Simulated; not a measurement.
Input of the run:

```
crystal:
  lattice:
    - [3.5439724019, 0.0, 0.0]
    - [0.0, 3.5439724019, 0.0]
    - [0.0, 0.0, 4.587452941]
  atoms:
    - { symbol: Li, position: [0.0, 0.0, 0.0] }
    - { symbol: O, position: [0.0, 0.0, 0.5] }
    - { symbol: La, position: [0.5, 0.5, 0.5] }
    - { symbol: O, position: [0.5, 0.5, 0.0] }
kpoints:
  mp_grid: { grid: [8, 8, 6] }
  band_path:
    path:
      - [0.0, 0.0, 0.0]
      - [0.0, 0.5, 0.0]
      - [0.5, 0.5, 0.0]
      - [0.0, 0.0, 0.5]
      - [0.0, 0.5, 0.5]
      - [0.5, 0.5, 0.5]
    npoints: 1
hamiltonian:
  xc: r2scan
  dispersion: rvv10
scf:
  occupations: { method: fermi_dirac, width: 0.03 }
  n_extra_bands: 5
output:
  forces: true
  stress: true
  eigenvalues: true
```

Launched with:
```bash
dft run input.yaml --threads 2 --pin off --max-ram 2211MiB --backend cpu --events-out ev --progress --plain --runs-dir out
```

Predict the main features of the density of states.

There is a gap; over the k points computed it is 1.69 eV (indirect; the smallest direct gap is 1.77 eV). The upper group of valence states starts about 4.1 eV under the valence-band top, with a gap beneath it; it holds about 12 electrons a cell.

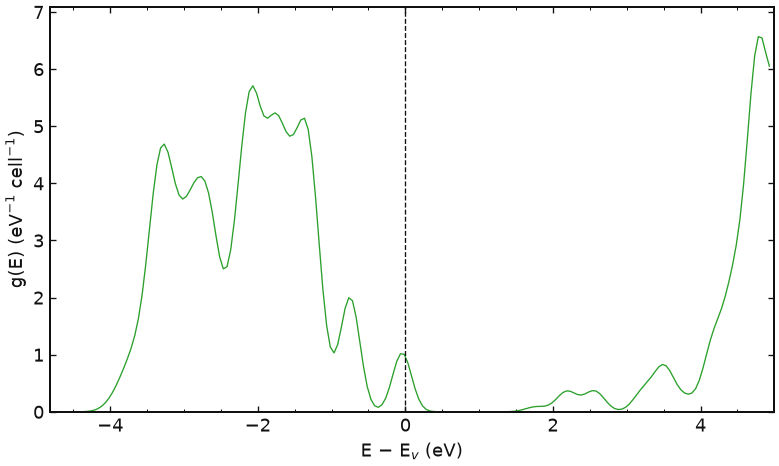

Density of states. Energies are counted from the top of the valence band. The curve is built from the levels of the k mesh with Gaussians 0.3 eV wide, which also blur the band edges.

Time and hardware: the r2SCAN+rVV10 single point behind this (4 atoms in its input) took 4.8 s of wall time on 2 threads of Intel Xeon 6975P-C (Granite Rapids), with a peak memory of 0.61 GiB. The host was shared, so the time is rough. The program was a development build.
